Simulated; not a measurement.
```cif
data_structure
_symmetry_space_group_name_H-M 'P 1'
_symmetry_Int_Tables_number 1
_cell_length_a 8.4496
_cell_length_b 4.5149
_cell_length_c 4.5149
_cell_angle_alpha 41.366
_cell_angle_beta 48.009
_cell_angle_gamma 48.010
_cell_volume 79.57
loop_
_atom_site_label
_atom_site_type_symbol
_atom_site_fract_x
_atom_site_fract_y
_atom_site_fract_z
_atom_site_occupancy
Si1 Si 0.16868 0.89837 0.42345 1
Si2 Si 0.33379 0.06364 0.58872 1
Mo1 Mo 0.00123 0.73101 0.25608 1
Si3 Si 0.66867 0.39837 0.92345 1
Si4 Si 0.83379 0.56364 0.08872 1
Mo2 Mo 0.50123 0.23101 0.75608 1
```

Space group I4/mmm (the run itself found P1); a cell that goes back to a database of computed crystals (as listed there, or changed since), not necessarily the ambient phase; started from the Rb2O-166 prototype, which need not be the ambient phase; changed on purpose from its base cell (shaken); computed without spin polarisation.

Theory: DFT, PBEsol, plane waves, PAW.

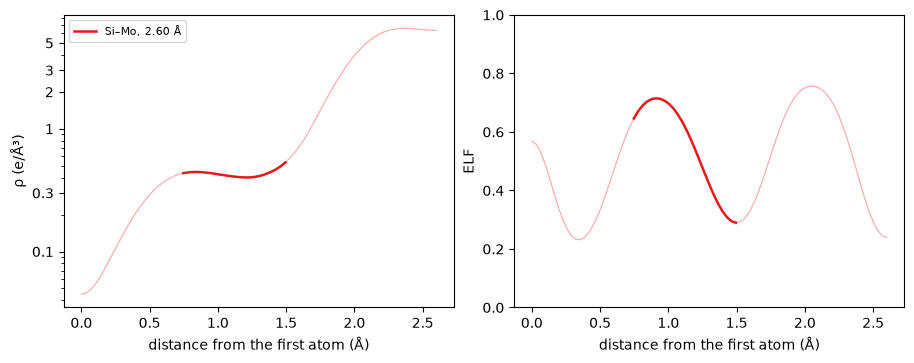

Si2Mo. Valence electron density and electron localisation function along straight lines between neighbouring atoms. Thin, pale parts lie inside the atomic spheres.

Core electrons are frozen (PAW), and the valence fields are smoothed inside the atomic spheres.

What can be read from the curves?

Answer. Si–Mo (2.60 Å): ρ at the midpoint is about 0.41 e/Å³; the ELF peaks at about 0.70 in the valence shell of Si, 0.9 Å from its nucleus, and is about 0.40 at the midpoint.

The PBEsol relaxation behind this (6 atoms in its input) took 1.9 min of wall time on 2 threads of Arm Neoverse V1, with a peak memory of 0.47 GiB. The command was `dft run input.yaml --threads 2 --pin off --max-ram 2211MiB --backend cpu --events-out ev --progress --plain --runs-dir out`. The host was shared, so the time is rough. The program was a development build.
